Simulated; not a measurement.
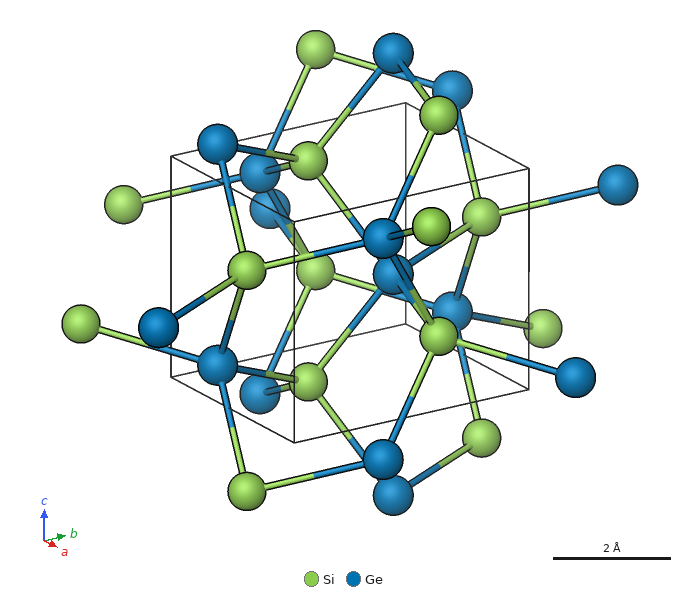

Shown here is a ball-and-stick view of the crystal, taken slightly off an axis. Lines trace the edges of the conventional unit cell. Atoms just outside the outline that bond to atoms inside are added. Cell: a = 6.22 Å, b = 6.22 Å, c = 3.85 Å, α = 90.00°, β = 90.00°, γ = 120.00°.

The cell started as a structure type filled with these elements by a generator (whether the compound takes this form wasn't checked). Earlier steps of the study may have refined or changed the cell and positions. A calculation with the program used it as input.

> Characterise what is shown.

The material is SiGe. Space group P3_221 (No. 154), lattice primitive hexagonal. With Z = 3, the cell contains 3 Si, 3 Ge. Si bonds to four Ge in a distorted tetrahedral arrangement at about 2.4 Å. Ge bonds to four Si in a distorted tetrahedral arrangement at about 2.4 Å. The bonds build a three-dimensional framework.

Computational set-up: DFT PBE, scalar-relativistic, plane waves, PAW, plane waves to 420 eV, a 6×6×10 k-point mesh, Gaussian smearing of 0.02 eV, no spin polarisation.

> Predict the gap.

A semiconductor at this level, with a gap of 0.40 eV, indirect.

> Predict the Bader charges.

Si +0.19 e; Ge -0.19 e.

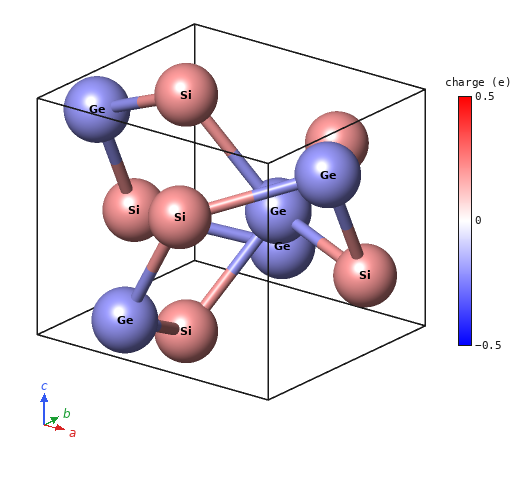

The atoms coloured by those charges. The run's cell of 6 atoms is drawn.

> Does the calculation find this structure at rest?

Yes. All forces vanish to within 0.01 eV/Å. The pressure is 0.0 GPa, close to zero.

Time and hardware: the PBE single point behind this (6 atoms in its input) took 3.4 min of wall time on one thread of Intel Xeon at 2.7 GHz, with a peak memory of 0.73 GiB. The command was `dft run input.yaml --threads 1 --pin off --max-ram 2560MiB --backend cpu --events-out ev --progress --plain --runs-dir out`. The host was shared, and the program was a development build.
